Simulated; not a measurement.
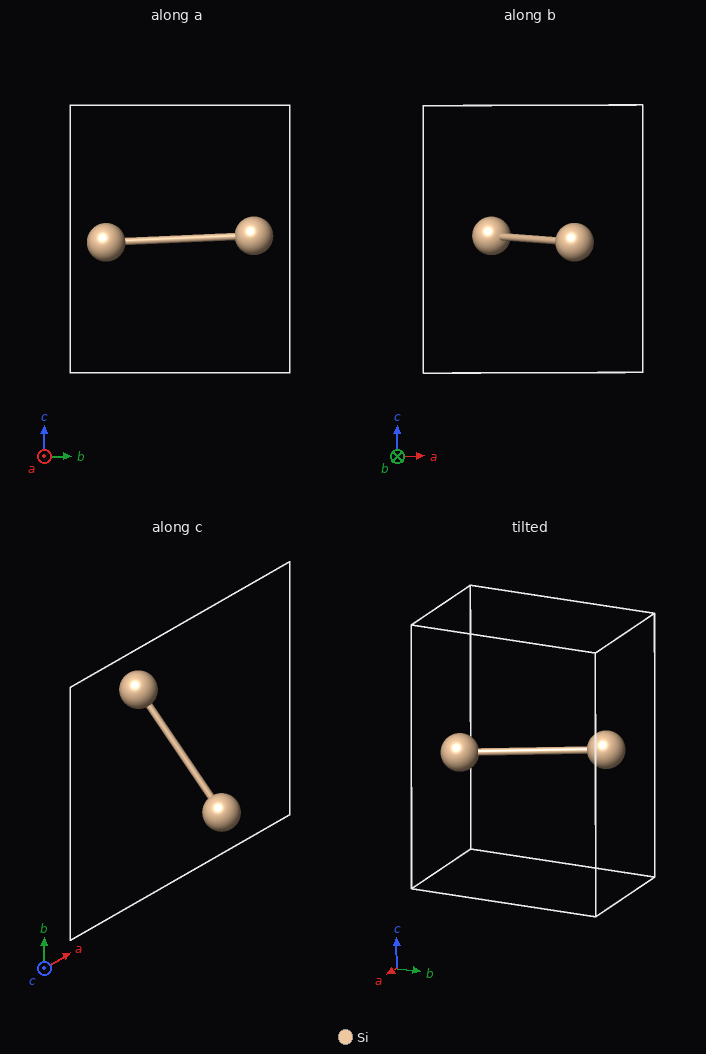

Ball-and-stick representation of a periodic structure, projected along the a axis, along the b axis, along the c axis and slightly off an axis. One conventional unit cell is framed, with atoms on its boundary repeated.

Lattice parameters: a = 3.7509 Å, b = 3.7524 Å, c = 3.9660 Å, α = 89.894°, β = 89.776°, γ = 60.192°.

Set out the cell and atoms as a CIF in P1 with every atom of the cell, with free fractional coordinates to two decimals.

Answer.
```cif
data_structure
_symmetry_space_group_name_H-M 'P 1'
_symmetry_Int_Tables_number 1
_cell_length_a 3.7509
_cell_length_b 3.7524
_cell_length_c 3.9660
_cell_angle_alpha 89.894
_cell_angle_beta 89.776
_cell_angle_gamma 60.192
_cell_volume 48.43
loop_
_atom_site_label
_atom_site_type_symbol
_atom_site_fract_x
_atom_site_fract_y
_atom_site_fract_z
_atom_site_occupancy
Si1 Si 0.69 0.16 0.49 1
Si2 Si 0.31 0.84 0.51 1
```

Where the cell comes from: a known structure type with an atom taken out, added or moved. No relaxation was applied. It went into a calculation with the program.

At this level of theory the cell isn't at rest (compressed, at 11 GPa and force components up to 3.8 eV/Å), so its distances can differ from those at equilibrium, the more so the softer the solid.

Timing: the run behind this (2 atoms in its input, 3 SCF iterations) needed 68 s (wall time) on 2 threads (processor not recorded). The program was a development build.
